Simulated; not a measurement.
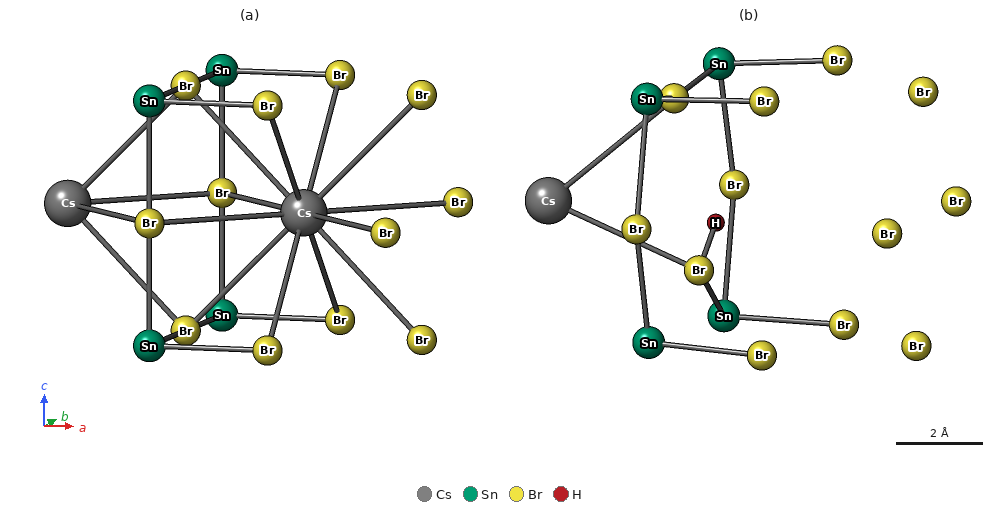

Left: perfect CsSnBr3. Right: the same region with a pair of point defects, after relaxing the atoms in a supercell of 40 sites. Style: ball-and-stick. Shown: the atoms within 5.2 Å of one point, slightly off an axis.

These are results of DFT, PBEsol, PAW, plane waves, not measurements. Set-up: plane-wave cutoff 420 eV; k-point mesh 1 × 1 × 1; mesh shifted by (0.25, 0.25, 0.25); no spin polarisation. Fermi-Dirac smearing of 0.01 eV. The axes drawn are those of the host's conventional cell.

Which defect is it?

Answer. A caesium atom is taken out (a vacancy) and an extra hydrogen atom is put between the host's atoms (an interstitial), the two sites 2.9 Å apart.

The charge state of the cell is 0.

How does the lattice respond?

Answer. Around the empty Cs site the host had ; after relaxation the nearest atoms are 1 Br at 3.04 Å, 1 H at 3.08 Å. The H atom starts at a place that has, in the undisturbed host, about 4 Br at 2.87 to 2.88 Å, 2 Cs at 2.87 to 2.88 Å around it and ends with 1 Br at 1.57 Å. Of the host's atoms, a bromine atom moves furthest from its site, by 1.45 Å. The H atom itself moves about 1.68 Å from where it was put, the exact value depending on how a shift of the host is counted.

The PBEsol relaxation behind this (40 atoms in its input) needed 3 min of wall time on 7 threads of Arm Neoverse V2. Launch command: `dft run in.yaml --threads 7 --pin off --max-ram 13300MiB --runs-dir r --events-out ev --progress --plain`. The machine was shared with other jobs. The program was a development build.
